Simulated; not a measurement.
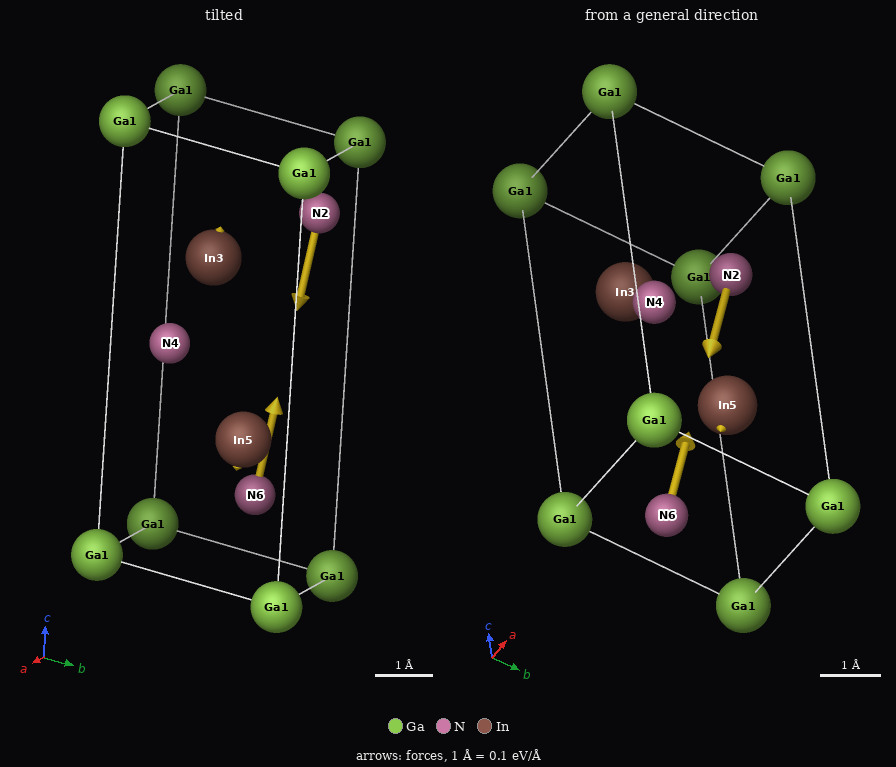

Spheres-only representation of a periodic structure, projected slightly off an axis and from a general direction. The frame is the cell (the run's own, in a reduced setting); atoms at its boundary are shown with their periodic copies. The arrows are the computed forces on the atoms.

System: In2GaN3. Method used: DFT, HSE06, plane waves, PAW. It ran with 420 eV cutoff, k-points about 0.44 Å⁻¹ apart, Fermi-Dirac smearing of 0.02 eV, no spin polarisation.

Is this an equilibrium geometry?

No. The atoms still feel forces of up to about 0.15 eV/Å, above a usual threshold of 0.01 to 0.03 eV/Å.

Where is the maximum force, and how large is it?

N2 and N6, about 0.15 eV/Å.

The initial geometry was a structure type filled with these elements by a generator (whether the compound takes this form wasn't checked). Earlier steps of the study may have refined or changed the cell and positions. The program was used for an electronic-structure calculation on it.

Timing: the HSE06 single point behind this (6 atoms in its input) took 3.4 min (wall time) on 4 threads of Arm Neoverse V2, with a peak memory of 4.2 GiB. The host was shared with other jobs. The program was a development build.
